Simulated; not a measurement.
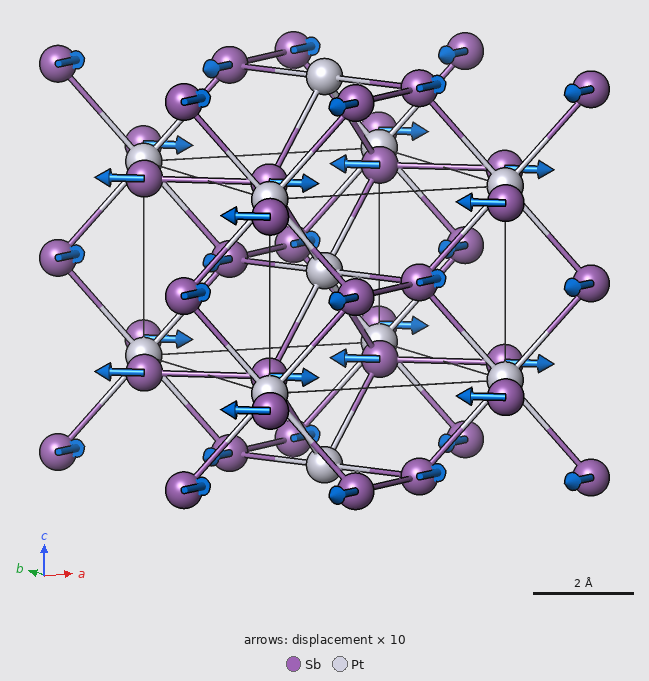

A relaxation of a crystal of Sb₂Pt (built on the marcasite_58 type) (coarse preliminary run). The starting structure is drawn; blue arrows show the displacements (the part carried along by the change of the cell is left out), magnified 10 times.

Style: ball-and-stick. Shown: the cell of the calculation, slightly off an axis.

Case: marcasite type (Pnnm, No. 58).

Level of theory: DFT PBE, scalar-relativistic, plane waves, PAW. Settings: plane-wave cutoff 420 eV; k-point mesh 4 × 4 × 4; occupations gaussian; smearing width 0.1 eV; no spin polarisation; cell and atoms relaxed; force threshold 0.04 eV/Å; at most 70 steps.

> Which element moves most?

Antimony: up to 0.10 Å, against 0.00 Å for platinum.

> What happened in the run?

The largest moves relative to the cell, 0.10 Å, are those of Sb atoms. Pt stays in place. Cell: a 5.160 → 5.352 Å (+3.7 %), b 6.297 → 6.556 Å (+4.1 %), c 3.931 → 4.177 Å (+6.2 %). Volume +14.8 %. Near-neighbour distances that change, for instance: Sb–Sb 2.571 → 2.878 Å, Pt–Sb 2.615 → 2.719 Å, Pt–Sb 2.599 → 2.687 Å. Among the angles between lasting bonds that change: Sb–Pt–Sb 97.5° → 100.3°, Sb–Pt–Sb 82.5° → 79.7°, Pt–Sb–Pt 97.5° → 100.3°. The space group stays Pnnm (No. 58). Over 3 accepted moves (4 points after the start) the energy falls by 220 meV per atom. Largest force component: 1.6 eV/Å at the start, 0.0062 eV/Å at the end. The pressure goes from 19.70 to −0.04 GPa. At 1 point the geometry stayed and the basis and grid were re-selected for the new cell (energy shift of 1.0 meV per atom at most each time). Cost: 62 s on 1 thread of Intel(R) Xeon(R) Platinum 8375C CPU @ 2.90GHz (Ice Lake) (shared host), peak memory 0.55 GiB.

Limits of the set-up: the k-point mesh may be coarse for a cell with partly filled bands.
